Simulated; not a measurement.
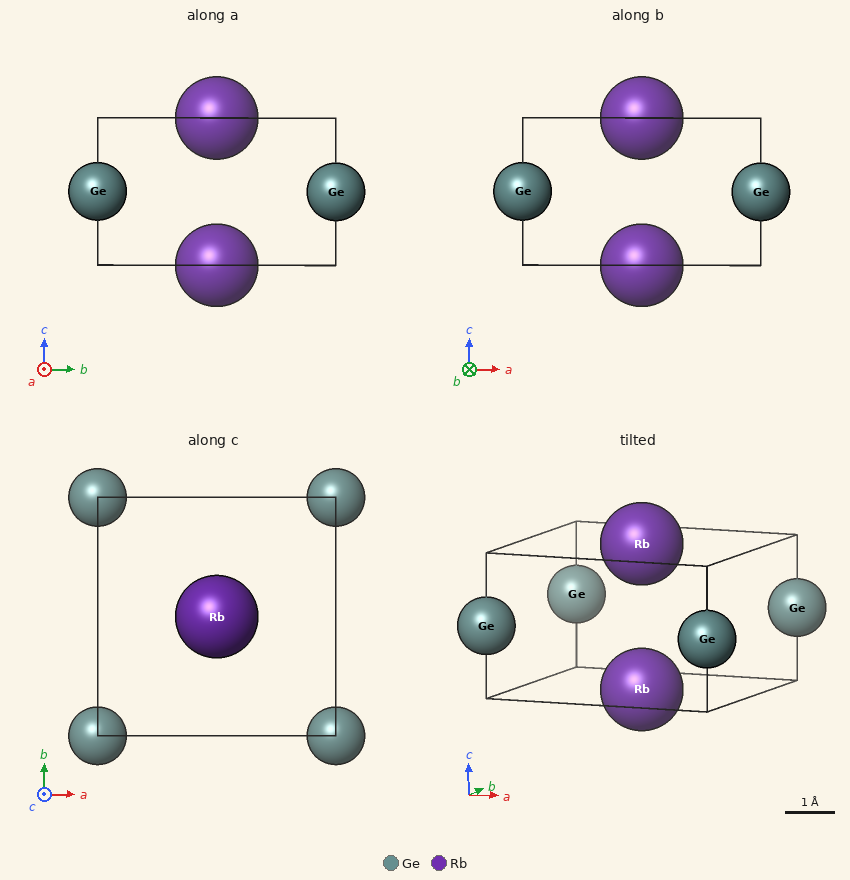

Structure drawing (spheres-only), viewed along the a axis, along the b axis, along the c axis and slightly off an axis. The wireframe shows the unit cell.

Lattice parameters: a = 4.880 Å, b = 4.880 Å, c = 3.015 Å, α = 90.12°, β = 90.12°, γ = 90.00°. Put a along x and b in the xy plane.

**Reconstruct the structure as a POSCAR file.**

```
Ge Rb
1.0
     4.880    0.000    0.000
     0.000    4.880    0.000
    -0.006   -0.006    3.015
Ge Rb
1 1
Direct
  0.0000 0.0000 0.5000
  0.5000 0.5000 0.0000
```

The model was built from a structure type filled with these elements by a generator (whether the compound takes this form wasn't checked). The geometry was optimised with DFT PBE, scalar-relativistic, plane waves, PAW.

The PBE cell relaxation behind this (2 atoms in its input) took 3.9 min on one thread of Intel Xeon Platinum 8375C (Ice Lake), with a peak memory of 0.99 GiB. The host was shared with other jobs. The program was a development build.
